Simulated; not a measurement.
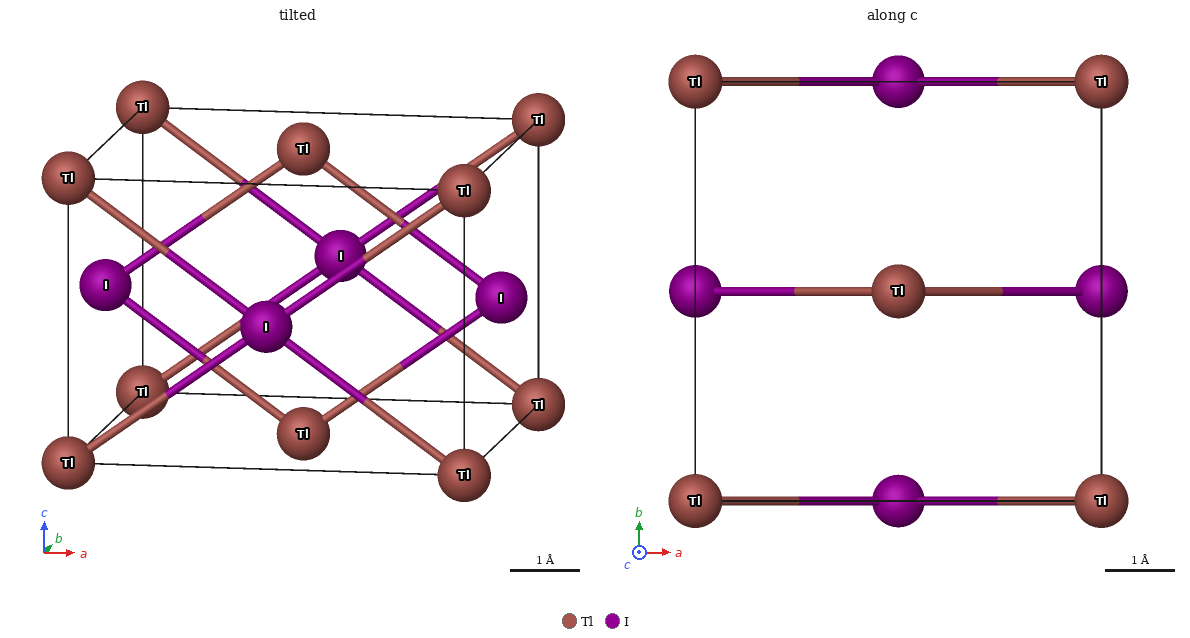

The figure gives a ball-and-stick picture of the atoms, viewed slightly off an axis and along the c axis. The frame is the conventional unit cell; atoms at its boundary are shown with their periodic copies.

TlI, space group Cmmm (No. 65), a = 5.906 Å, b = 6.098 Å, c = 4.244 Å, α = 90.00°, β = 90.00°, γ = 90.00°. The initial geometry was a structure type filled with these elements by a generator (whether the compound takes this form wasn't checked). The cell was then strained or its atoms displaced on purpose. It went into a calculation with the program.

This one geometry was computed with an electronic-structure code (DFT, plane waves, PAW) at three levels of theory: PBE, HSE06 and r2SCAN. It was relaxed with r2SCAN and then strained.

How does the band gap change with the level of theory?

PBE: a gap of 1.64 eV, indirect; r2SCAN: a gap of 1.98 eV, indirect; HSE06: a gap of 2.29 eV, indirect.

Collect the results in a table.

| level | cutoff (eV) | k-mesh of the run's cell | gap (eV) | pressure (GPa) |
| --- | --- | --- | --- | --- |
| PBE | 420 | 6×6×6 | 1.64 | 0.6 |
| HSE06 | 420 | 4×4×4 | 2.29 | 0.4 |
| r2SCAN | 500 | 6×6×6 | 1.98 | 0.0 |

Gaps are taken on the k-mesh, the band path or extra points of each run.

Wall-clock times with 2 atoms in the input: PBE single point, 1.5 s; r2SCAN single point, 3.3 s; HSE06 single point, 24 s. They ran on 4 threads (processor not recorded). The times give a sense of scale, and aren't a controlled comparison. The program was a development build.
